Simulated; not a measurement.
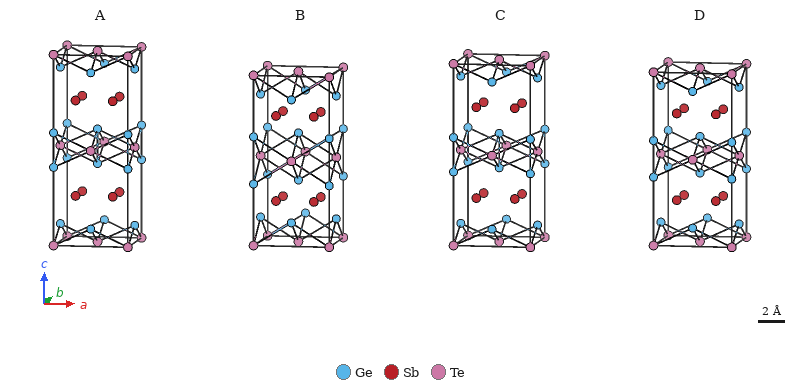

4 geometries from one relaxation of a crystal of Ge₂Sb₂Te (a generated structure, set up in Fmmm) (coarse preliminary run), in shuffled order. A ball-and-stick model of the conventional cell (4 times the calculation's cell), seen slightly off an axis. Lengths and directions refer to the drawn axes.

These are results of DFT PBE, scalar-relativistic, plane waves, PAW, not measurements. Set-up: plane-wave cutoff 420 eV; k-point mesh 4 × 4 × 4; occupations gaussian; smearing width 0.1 eV; no spin polarisation; cell and atoms relaxed; force threshold 0.04 eV/Å; at most 70 steps.

### Put them in the order of the run, from the start to the converged end.

B, D, C, A. They are steps 0, 3, 4, 10, at +506 meV per atom, +82.3 meV per atom, +42.1 meV per atom relative to the last. The largest moves relative to the cell, 0.73 Å, are those of Ge atoms. Sb and Te stay in place. The drawn cell changes as follows: a 6.057 → 5.951 Å (−1.8 %), b 6.124 → 5.930 Å (−3.2 %), c 13.499 → 15.145 Å (+12.2 %); the volume changes by +6.7 %. Near-neighbour distances that change, for instance: Ge–Ge 3.747 → 2.738 Å, Ge–Te 3.590 → 3.266 Å, Ge–Te 3.561 → 3.275 Å. The space group stays Fmmm (No. 69). The energy falls by 506 meV per atom in 9 accepted moves (10 points after the start). The largest force component goes from 3.6 to 0.022 eV/Å. The pressure goes from 15.22 to 0.15 GPa. The SCF was repeated once at an unchanged geometry on a basis and grid sized afresh for the cell, which shifted the energy by 1.3 meV per atom at most.

Timing: the PBE cell relaxation behind this (5 atoms in its input) took 2.9 min of wall time on one thread of AMD EPYC (Zen 3), with a peak memory of 0.52 GiB. Launch command: `dft run input.yaml --threads 1 --pin off --max-ram 2560MiB --backend cpu --events-out ev --progress --plain --runs-dir out`. The host was shared with other jobs. The program was a development build.
